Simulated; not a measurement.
# linear Au chain: how converged is the conductance?, part 2 of 4

Wanted: the settings that a converged conductance needs.

DFT PBE, plane waves, PAW; relaxation of a chain's period (the session's first sound run).

So far. Step 2 (Relaxing the period): The cell's length comes to 2.581 Å with no moment.

**3. Transmission between the leads, lattice sites 14, setting base run**

This step: DFT PBE, plane waves, PAW; transmission of a junction in a chain.

System of this step: linear Au chain, one atom replaced by S. The cell holds 14 atoms: 13 Au and 1 S. Its edges and angles: a = 7.500 Å, b = 7.500 Å, c = 35.581 Å, α = 90.0°, β = 90.0°, γ = 90.0°. Vacuum lies along a and b. The structure's axis is c.

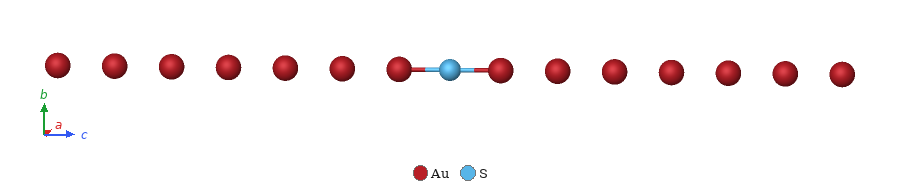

The cell of this step (gold red, sulfur blue). Some periodic images of atoms are drawn too.

The base run has 14 atoms, a box of 7.5 Å, 420 eV and a smearing of 0.05 eV. The cell is read as a scatterer between two semi-infinite leads, named by two sites one period apart, and the states in its potential are matched to the leads' at each energy.

The input, input.yaml:

```yaml
crystal:
  lattice:
    - [7.5, 0.0, 0.0]
    - [0.0, 7.5, 0.0]
    - [0.0, 0.0, 35.5810579886]
  atoms:
    - { symbol: Au, position: [0.5, 0.5, 0.0] }
    - { symbol: Au, position: [0.5, 0.5, 0.07254875] }
    - { symbol: Au, position: [0.5, 0.5, 0.1450975] }
    - { symbol: Au, position: [0.5, 0.5, 0.21764625] }
    - { symbol: Au, position: [0.5, 0.5, 0.290195] }
    - { symbol: Au, position: [0.5, 0.5, 0.362743751] }
    - { symbol: Au, position: [0.5, 0.5, 0.435292501] }
    - { symbol: S, position: [0.5, 0.5, 0.5] }
    - { symbol: Au, position: [0.5, 0.5, 0.564707499] }
    - { symbol: Au, position: [0.5, 0.5, 0.637256249] }
    - { symbol: Au, position: [0.5, 0.5, 0.709805] }
    - { symbol: Au, position: [0.5, 0.5, 0.78235375] }
    - { symbol: Au, position: [0.5, 0.5, 0.8549025] }
    - { symbol: Au, position: [0.5, 0.5, 0.92745125] }
kpoints:
  mp_grid: { grid: [1, 1, 4] }
scf:
  occupations: { method: fermi_dirac, width: 0.05 }
hamiltonian:
  xc: pbe
output:
  transmission:
    e_range: [-2, 2]
    de: 0.035
    kmesh: [1, 1]
    reduced_basis: true
    leads: [[13, 0]]
  write_potential: true
  write_density: true
  volumetric_format: npy
```

Launch:

```sh
$ dft run input.yaml --threads 4 --pin off --max-ram 8192MiB --backend cpu --events-out ev --progress --plain --runs-dir out
```

Numbers of over 12 decimals in the logs are rounded to 6 here.

Output:

```text
[...]
Crystal: 14 atoms, lattice volume = 2001.435 Å³
Basis set: ecut = 420 eV, 39159 PW (Γ)
Bands: 152, of which v1, the nominal top of the filled ones, is band 127 counted from 1 (126 counted from 0)
Symmetry: 16 space group operations
[...]
k-points: 3 of 4
[...]
SCF iter   1: F=—  HF=-171824.046379 eV  |F-HF|=—  |Δ(HF+E_count)|=         —  Δρ=6.91e-3  dr2=8.35e0  ethr=1.77e-3  ⟨swp⟩=8.3  Hψ=2042  notcnv=0  defer=2
[...]
SCF iter  17: F=-171823.911878 eV  HF=-171823.911878 eV  |F-HF|=1.15e-8  |Δ(HF+E_count)|=   4.07e-9  Δρ=4.99e-7  dr2=1.34e-8  ethr=3.95e-11  ⟨swp⟩=11.7  Hψ=1214  notcnv=0
SCF 1 converged in 17 iterations: F = -171823.911878 eV  dr2 = 1.34e-8
[...]
transmission: 45 of 270 steps passed
transmission: 90 of 270 steps passed
[...]
transmission: 270 of 270 steps passed
WARN: The output density's exchange-correlation potential varies sharply where the density is thin. Do not read a vacuum level from v_tot or v_xc, or from such a field of the output density. On a cell that repeats whose density bears no net charge and no dipole along the vacuum's axis use v_es (v_loc + v_h of the components); under efield.dipole_correction with no amplitude use v_es + v_field, which holds any externa [...]
SCF converged after 17 iterations
Free energy (F): -171823.911878 eV
[...]
Internal energy: -171823.668347 eV  (E = F + TS)
E sigma→0 (E₀):  -171823.790113 eV
Entropy (-TS):   -0.243531 eV (-17.395 meV/atom)
Fermi energy:    -3.467386 eV
[...]
--- Band table (eV) ---
  k-point 0: bands = [... 123 lower, -3.6667, -3.5668, -3.5668, -3.4686, -3.4686, -2.9400, -2.6111, -1.2490, ... 21 higher]
  k-point 1: bands = [... 123 lower, -3.5935, -3.5935, -3.5580, -3.4576, -3.4576, -3.1051, -2.4035, -1.5009, ... 21 higher]
  k-point 2: bands = [... 123 lower, -3.6234, -3.6234, -3.4493, -3.4493, -3.4361, -3.2633, -2.1836, -1.7494, ... 21 higher]
--- Transmission ---
  basis      : 497 plane waves across, 45 finite elements along
  points     : 1, standing for a mesh of 1 x 1
  filling    : by the input's occupations and mesh, since the crystals that have channels conduct as metals do. If one of these is a semiconductor, that mesh has misplaced its level
  energies   : 115 from -2.000000 to 1.990000 eV about the Fermi level, 0.035000 eV apart; the leads are filled to 0.000000 eV, and channels, transmission and decay are at -0.005000 eV
  crystal 0  : Au1, at the sites [13, 0], period 2.5814 Å, over 33.56 Å; its Hamiltonian steps by up to 36.9 meV: too much for a lead, lay more layers or, if its atoms are ordered, name the step of that order
    offset         : up to 0.0000 Å between an atom of the period and one for which it stands
    filled         : 7.1 meV under the level at which it is neutral
    channels       : 3.000000e0 a spin
    conductance    : 2.7524e14 S/m² at 300 K; may be off by some 0.1 % by where its bands' edges are placed, 6.9 % from the distance to neutral
  junction   : crystal 0 to crystal 0, 0.59 to 33.59 Å
    transmission   : 8.624660e-1 a spin
    error estimate : 2.001209e-4 a spin from the reduction of the transverse basis, at the most 2.540635e-3 at -1.055000 eV
    conductance    : 1.1815e14 S/m² at 300 K (1.1844e14 on every other energy)
    error estimate : 0.2 % from the energy spacing and 0.0 % from band edges of the leads and from resonances (wavevectors taken as independent; lower de), 0.0 % from the reduction of the transverse basis, 28.6 % from the steps of its leads' Hamiltonians or their offsets (lay more layers), 2.9 % from the distance to neutral
    resistance     : 4.8308e-3 Ω µm² beyond half of each lead's own
```

Elapsed: 59 s, on 4 threads of Arm Neoverse V2, shared host; peak memory 3.9 GiB; 3.6 min of CPU time.

Reading the cycles: dr2 is the Hartree energy of the density residual (eV), the measure of convergence; HF is the Harris–Foulkes estimate of the energy, which meets the free energy F at convergence.

This run has no spin polarisation although its electron count is odd.

Numbers from this step:

| Quantity | Value |
| --- | --- |
| energy at zero smearing | -171823.7901 eV |
| transmission at the energy nearest the Fermi level, one spin | 0.8625 |
| channels at the energy nearest the Fermi level, one spin | 3 |
| step of the lead's Hamiltonian | 36.9 meV |
| conductance of the lead as this run defines it | 1.998 G₀ |
| conductance of the junction | 0.8578 G₀ |

Table of transmission, one spin by energy, zero at the Fermi level:

```csv
energy (eV),"transmission, one spin"
-2.0000,1.43
-1.7550,1.36
-1.5100,1.30
-1.4050,1.57
-1.2650,0.702
-1.0900,1.65
-0.9850,1.25
-0.7400,1.02
-0.4950,1.26
-0.4250,1.27
-0.2500,1.21
-0.0050,0.862
0.2400,0.641
0.4850,0.578
0.7650,0.542
1.0100,0.532
1.2550,0.532
1.5000,0.533
1.7450,0.531
```

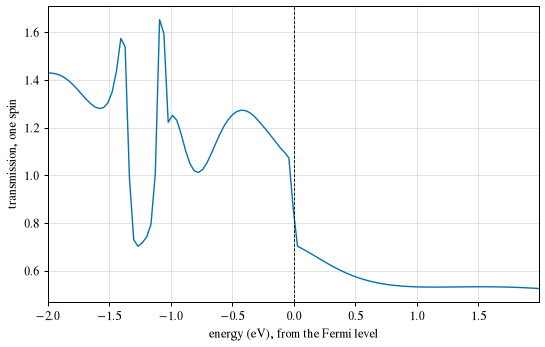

Transmission, one spin, plotted against energy.

Table of open channels of the lead, one spin by energy, zero at the Fermi level:

```csv
energy (eV),"open channels of the lead, one spin"
-2.0000,3
-1.7550,3
-1.5100,3
-1.2650,5
-0.9850,6
-0.7400,4
-0.4950,4
-0.2500,4
-0.0050,3
0.2400,1
0.4850,1
0.7650,1
1.0100,1
1.2550,1
1.5000,1
1.7450,1
```

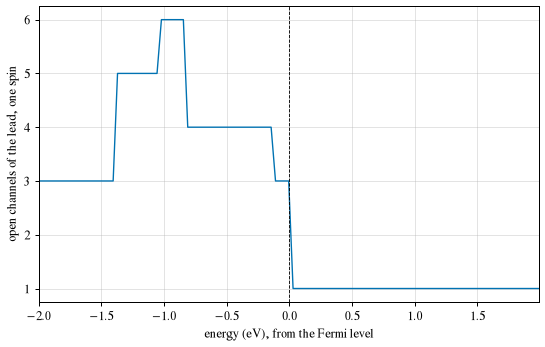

Open channels of the lead, one spin against energy.

By hand: the program gives 1.1815 × 10^14 S/m² over the cell's cross-section of 56.25 Å² = 5.625 × 10^-19 m², so one cell conducts 6.646 × 10^-5 S. Divided by G0 = 2e²/h = 7.748 × 10^-5 S this is 0.858 G0, a resistance of 15.0 kΩ.

The conductance is 0.858 G₀, with 3 channels a spin open in the lead. The lead alone conducts 2.00 G₀, not 3, since a band edge lies within the thermal window. The lead's Hamiltonian steps by 36.9 meV, which the program calls too much for a lead. The largest term of the program's error estimate is 29 %.

**4. The open system, lattice sites 8, k-mesh 1×1×6**

System of this step: linear Au chain, one atom replaced by S. The cell holds 8 atoms: 7 Au and 1 S. Its edges and angles: a = 7.500 Å, b = 7.500 Å, c = 20.093 Å, α = 90.0°, β = 90.0°, γ = 90.0°. Vacuum lies along a and b. The structure's axis is c.

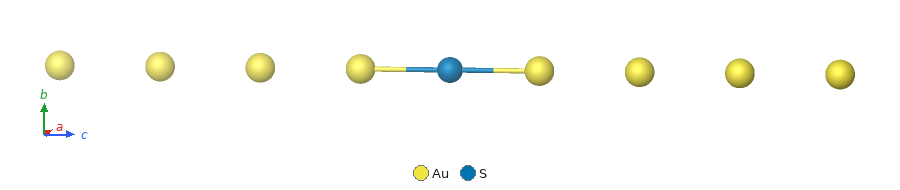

The cell of this step (gold yellow, sulfur blue). Some periodic images of atoms are drawn too.

From the base run, the number of lead atoms is changed: the potential has to level off between the scatterer and its image for the ends to act as leads. Against the base run, the mesh along the wire has 6 points against 4.

The input, input.yaml:

```yaml
crystal:
  lattice:
    - [7.5, 0.0, 0.0]
    - [0.0, 7.5, 0.0]
    - [0.0, 0.0, 20.0928902792]
  atoms:
    - { symbol: Au, position: [0.5, 0.5, 0.0] }
    - { symbol: Au, position: [0.5, 0.5, 0.128471377] }
    - { symbol: Au, position: [0.5, 0.5, 0.256942754] }
    - { symbol: Au, position: [0.5, 0.5, 0.385414131] }
    - { symbol: S, position: [0.5, 0.5, 0.5] }
    - { symbol: Au, position: [0.5, 0.5, 0.614585869] }
    - { symbol: Au, position: [0.5, 0.5, 0.743057246] }
    - { symbol: Au, position: [0.5, 0.5, 0.871528623] }
kpoints:
  mp_grid: { grid: [1, 1, 6] }
scf:
  occupations: { method: fermi_dirac, width: 0.05 }
hamiltonian:
  xc: pbe
output:
  transmission:
    e_range: [-2, 2]
    de: 0.035
    kmesh: [1, 1]
    reduced_basis: true
    leads: [[7, 0]]
  write_potential: true
  write_density: true
  volumetric_format: npy
```

Output:

```text
[...]
Crystal: 8 atoms, lattice volume = 1130.225 Å³
Basis set: ecut = 420 eV, 22099 PW (Γ)
Bands: 84, of which v1, the nominal top of the filled ones, is band 70 counted from 1 (69 counted from 0)
Symmetry: 16 space group operations
[...]
k-points: 4 of 6
[...]
SCF iter   1: F=—  HF=-92936.783850 eV  |F-HF|=—  |Δ(HF+E_count)|=         —  Δρ=4.43e-3  dr2=8.83e-1  ethr=1.77e-3  ⟨swp⟩=7.0  Hψ=1415  notcnv=0  defer=2
[...]
SCF iter  14: F=-92936.743627 eV  HF=-92936.743627 eV  |F-HF|=2.58e-8  |Δ(HF+E_count)|=   8.28e-9  Δρ=1.15e-6  dr2=2.53e-8  ethr=7.19e-11  ⟨swp⟩=12.2  Hψ=1188  notcnv=0
SCF 1 converged in 14 iterations: F = -92936.743627 eV  dr2 = 2.53e-8
[...]
transmission: 26 of 156 steps passed
transmission: 52 of 156 steps passed
[...]
transmission: 156 of 156 steps passed
[...]
SCF converged after 14 iterations
Free energy (F): -92936.743627 eV
[...]
Internal energy: -92936.585095 eV  (E = F + TS)
E sigma→0 (E₀):  -92936.664361 eV
Entropy (-TS):   -0.158532 eV (-19.816 meV/atom)
Fermi energy:    -3.453586 eV
[...]
--- Band table (eV) ---
  k-point 0: bands = [... 66 lower, -3.7762, -3.7762, -3.4966, -3.4966, -3.1835, -2.6236, 0.0188, 0.9657, ... 10 higher]
  k-point 1: bands = [... 66 lower, -3.8202, -3.8202, -3.4733, -3.4733, -3.3280, -2.4115, -0.2133, 0.9255, ... 10 higher]
  k-point 2: bands = [... 66 lower, -3.9072, -3.8216, -3.5390, -3.4375, -3.4375, -2.0325, -0.6456, 0.8745, ... 10 higher]
  k-point 3: bands = [... 66 lower, -3.8639, -3.8010, -3.6652, -3.4228, -3.4228, -1.7956, -0.9063, 0.8553, ... 10 higher]
--- Transmission ---
  basis      : 497 plane waves across, 26 finite elements along
  points     : 1, standing for a mesh of 1 x 1
[...]
filled         : 12.6 meV under the level at which it is neutral
    channels       : 3.000000e0 a spin
[...]
junction   : crystal 0 to crystal 0, 0.59 to 18.10 Å
    transmission   : 1.184758e0 a spin
[...]
conductance    : 1.3438e14 S/m² at 300 K (1.3569e14 on every other energy)
[...]
resistance     : 4.1100e-3 Ω µm² beyond half of each lead's own
```

Elapsed: 32 s, on 4 threads; peak memory 1.9 GiB.

The run finished; it serves as a test, and its numbers are not taken as the result.

**5. Transmission, lattice sites 10, k-mesh 1×1×5**

System of this step: linear Au chain, one atom replaced by S. The cell holds 10 atoms: 9 Au and 1 S. Its edges and angles: a = 7.500 Å, b = 7.500 Å, c = 25.256 Å, α = 90.0°, β = 90.0°, γ = 90.0°. Vacuum lies along a and b. The structure's axis is c.

From the base run, the number of lead atoms is changed: the potential has to level off between the scatterer and its image for the ends to act as leads. Against the base run, the mesh along the wire has 5 points against 4.

The input, input.yaml:

```yaml
crystal:
  lattice:
    - [7.5, 0.0, 0.0]
    - [0.0, 7.5, 0.0]
    - [0.0, 0.0, 25.255612849]
  atoms:
    - { symbol: Au, position: [0.5, 0.5, 0.0] }
    - { symbol: Au, position: [0.5, 0.5, 0.10220941] }
    - { symbol: Au, position: [0.5, 0.5, 0.20441882] }
    - { symbol: Au, position: [0.5, 0.5, 0.30662823] }
    - { symbol: Au, position: [0.5, 0.5, 0.408837639] }
    - { symbol: S, position: [0.5, 0.5, 0.5] }
    - { symbol: Au, position: [0.5, 0.5, 0.591162361] }
    - { symbol: Au, position: [0.5, 0.5, 0.69337177] }
    - { symbol: Au, position: [0.5, 0.5, 0.79558118] }
    - { symbol: Au, position: [0.5, 0.5, 0.89779059] }
kpoints:
  mp_grid: { grid: [1, 1, 5] }
scf:
  occupations: { method: fermi_dirac, width: 0.05 }
hamiltonian:
  xc: pbe
output:
  transmission:
    e_range: [-2, 2]
    de: 0.035
    kmesh: [1, 1]
    reduced_basis: true
    leads: [[9, 0]]
  write_potential: true
  write_density: true
  volumetric_format: npy
```

Output:

```text
[...]
Crystal: 10 atoms, lattice volume = 1420.628 Å³
Basis set: ecut = 420 eV, 27813 PW (Γ)
Bands: 107, of which v1, the nominal top of the filled ones, is band 89 counted from 1 (88 counted from 0)
Symmetry: 16 space group operations
[...]
k-points: 3 of 5
[...]
basis      : 497 plane waves across, 32 finite elements along
  points     : 1, standing for a mesh of 1 x 1
[...]
filled         : 11.4 meV under the level at which it is neutral
    channels       : 3.000000e0 a spin
[...]
junction   : crystal 0 to crystal 0, 0.59 to 23.27 Å
    transmission   : 1.102927e0 a spin
[...]
conductance    : 1.3044e14 S/m² at 300 K (1.3122e14 on every other energy)
[...]
resistance     : 4.2266e-3 Ω µm² beyond half of each lead's own
[key lines of the parts left out:]
SCF converged after 15 iterations
Free energy (F): -119232.469980 eV
Fermi energy:    -3.464729 eV
```

Wall time 39 s (4 threads); peak memory 2.2 GiB; 2.4 min of CPU time.

The two runs compared:

```csv
quantity,unsound run,this run,difference
"transmission at the energy nearest the Fermi level, one spin",1.1848,1.1029,0.0818
step of the lead's Hamiltonian (meV),131.7,22.8,109
conductance of the lead as this run defines it (G₀),2.1792,2.1107,0.0685
conductance of the junction (G₀),0.97558,0.94698,0.0286
```

One result that differs is the step of the lead's Hamiltonian, 132 meV against 22.8 meV.

The transmission, one spin by energy, zero at the Fermi level:

```csv
energy (eV),"transmission, one spin"
-2.0000,1.45
-1.7550,1.38
-1.5100,1.38
-1.3700,1.62
-1.2650,0.692
-1.0550,1.65
-0.9850,1.22
-0.7400,1.09
-0.4950,1.21
-0.2500,1.20
-0.0400,1.27
-0.0050,1.10
0.2400,0.609
0.4850,0.575
0.7650,0.555
1.0100,0.545
1.2550,0.538
1.5000,0.532
1.7450,0.526
```

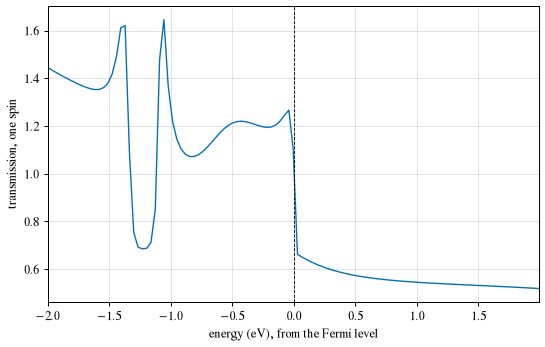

Transmission, one spin, plotted against energy.

The conductance is 0.947 G₀, with 3 channels a spin open in the lead; the transmission at the nearest energy alone would give 1.10 G₀, so T(E) varies within the thermal window. The conductance lies +10.4 % from that of the first transmission run. The lead's Hamiltonian steps by 22.8 meV, which the program lets pass, though it counts in the error estimate. The largest term of the program's error estimate is 26 %.

**6. Transmission between the leads, lattice sites 22, k-mesh 1×1×3**

System of this step: linear Au chain, one atom replaced by S. The cell holds 22 atoms: 21 Au and 1 S. Cell: a = 7.500 Å, b = 7.500 Å, c = 56.232 Å, α = 90.0°, β = 90.0°, γ = 90.0°. Vacuum lies along a and b. The structure's axis is c.

From the base run, the number of lead atoms is changed: the potential has to level off between the scatterer and its image for the ends to act as leads. Against the base run, the mesh along the wire has 3 points against 4.

The input, input.yaml:

```yaml
crystal:
  lattice:
    - [7.5, 0.0, 0.0]
    - [0.0, 7.5, 0.0]
    - [0.0, 0.0, 56.2319482678]
  atoms:
    - { symbol: Au, position: [0.5, 0.5, 0.0] }
    - { symbol: Au, position: [0.5, 0.5, 0.045905599] }
    - { symbol: Au, position: [0.5, 0.5, 0.091811199] }
    - { symbol: Au, position: [0.5, 0.5, 0.137716798] }
    - { symbol: Au, position: [0.5, 0.5, 0.183622397] }
    - { symbol: Au, position: [0.5, 0.5, 0.229527996] }
    - { symbol: Au, position: [0.5, 0.5, 0.275433596] }
    - { symbol: Au, position: [0.5, 0.5, 0.321339195] }
    - { symbol: Au, position: [0.5, 0.5, 0.367244794] }
    - { symbol: Au, position: [0.5, 0.5, 0.413150394] }
    - { symbol: Au, position: [0.5, 0.5, 0.459055993] }
    - { symbol: S, position: [0.5, 0.5, 0.5] }
    - { symbol: Au, position: [0.5, 0.5, 0.540944007] }
    - { symbol: Au, position: [0.5, 0.5, 0.586849606] }
    - { symbol: Au, position: [0.5, 0.5, 0.632755206] }
    - { symbol: Au, position: [0.5, 0.5, 0.678660805] }
    - { symbol: Au, position: [0.5, 0.5, 0.724566404] }
    - { symbol: Au, position: [0.5, 0.5, 0.770472004] }
    - { symbol: Au, position: [0.5, 0.5, 0.816377603] }
    - { symbol: Au, position: [0.5, 0.5, 0.862283202] }
    - { symbol: Au, position: [0.5, 0.5, 0.908188801] }
    - { symbol: Au, position: [0.5, 0.5, 0.954094401] }
kpoints:
  mp_grid: { grid: [1, 1, 3] }
scf:
  occupations: { method: fermi_dirac, width: 0.05 }
hamiltonian:
  xc: pbe
output:
  transmission:
    e_range: [-2, 2]
    de: 0.035
    kmesh: [1, 1]
    reduced_basis: true
    leads: [[21, 0]]
  write_potential: true
  write_density: true
  volumetric_format: npy
```

Output:

```text
[...]
Crystal: 22 atoms, lattice volume = 3163.047 Å³
Basis set: ecut = 420 eV, 61859 PW (Γ)
Bands: 243, of which v1, the nominal top of the filled ones, is band 203 counted from 1 (202 counted from 0)
Symmetry: 16 space group operations
[...]
k-points: 2 of 3
[...]
basis      : 497 plane waves across, 71 finite elements along
  points     : 1, standing for a mesh of 1 x 1
[...]
filled         : 21.0 meV over the level at which it is neutral
    channels       : 1.000000e0 a spin
[...]
junction   : crystal 0 to crystal 0, 0.59 to 54.24 Å
    transmission   : 7.362817e-1 a spin
[...]
conductance    : 1.0909e14 S/m² at 300 K (1.0916e14 on every other energy)
[...]
resistance     : 4.3335e-3 Ω µm² beyond half of each lead's own
[key lines of the parts left out:]
SCF converged after 16 iterations
Free energy (F): -277006.777801 eV
Fermi energy:    -3.460015 eV
```

Elapsed: 1.8 min, on 4 threads; peak memory 6.2 GiB.

The conductance is 0.792 G₀, with 1 channel a spin open in the lead. The conductance lies -7.7 % from that of the first transmission run. The lead's Hamiltonian steps by 18.4 meV, which the program lets pass, though it counts in the error estimate. The largest term of the program's error estimate is 12 %.

[end of part 2 of 4]

[Logs are printed without paths, hosts, clocks, repeated set-up lines and the standing remarks that a program may print on its own settings, such as how far it seeks lower states.]

[Hosts, paths, dates, database ids (printed as entryN), source tags and the programs' standing remarks are cut or masked in the printed files.]
